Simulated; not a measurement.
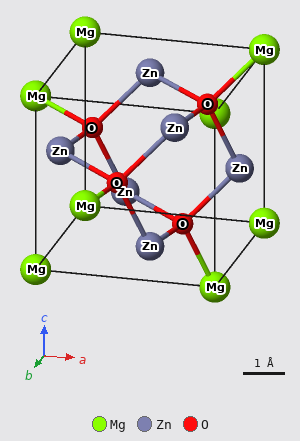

Normal modes of a crystal of MgZn₃O₄ (a generated structure), at the zone centre. Style: ball-and-stick. Shown: the cell of the calculation, from a free direction.

All numbers below come from an electronic-structure code, DFT PBE, scalar-relativistic, plane waves, PAW. Settings: plane-wave cutoff 420 eV; k-point mesh 6 × 6 × 6; occupations fixed; no spin polarisation.

Frequencies are those without the non-analytic (LO–TO) term.

**List the optical modes.**

The calculation's cell holds 8 atoms, so there are 21 optical modes, in 8 levels. The optical modes span 2T₁ + 4T₂ + A₁ + E. No level is unstable.

```json
{"level": "1", "symmetry": "T₁", "frequency (cm⁻¹)": "130", "activity": "silent"}
{"level": "2", "symmetry": "T₂", "frequency (cm⁻¹)": "159", "activity": "infrared- and Raman-active"}
{"level": "3", "symmetry": "T₂", "frequency (cm⁻¹)": "301", "activity": "infrared- and Raman-active"}
{"level": "4", "symmetry": "T₂", "frequency (cm⁻¹)": "385", "activity": "infrared- and Raman-active"}
{"level": "5", "symmetry": "T₁", "frequency (cm⁻¹)": "433", "activity": "silent"}
{"level": "6", "symmetry": "T₂", "frequency (cm⁻¹)": "499", "activity": "infrared- and Raman-active"}
{"level": "7", "symmetry": "A₁", "frequency (cm⁻¹)": "511", "activity": "Raman-active"}
{"level": "8", "symmetry": "E", "frequency (cm⁻¹)": "512", "activity": "Raman-active"}
```

The modes drawn as arrows (one member of each degenerate set), 6 of the levels:

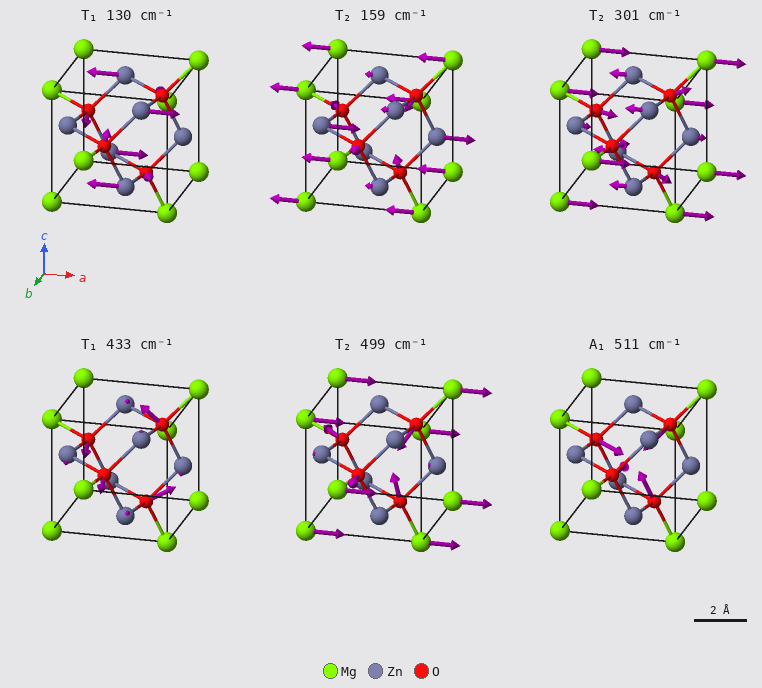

Time and hardware: the PBE phonon run behind this needed 9.6 min (wall time) on one thread of Intel Xeon 6975P-C (Granite Rapids), with a peak memory of 2 GiB. Command: `dft run input.yaml --threads 1 --pin off --max-ram 2560MiB --backend cpu --events-out ev --progress --plain --runs-dir out`. The host was shared, so the time is rough. The program was a development build.
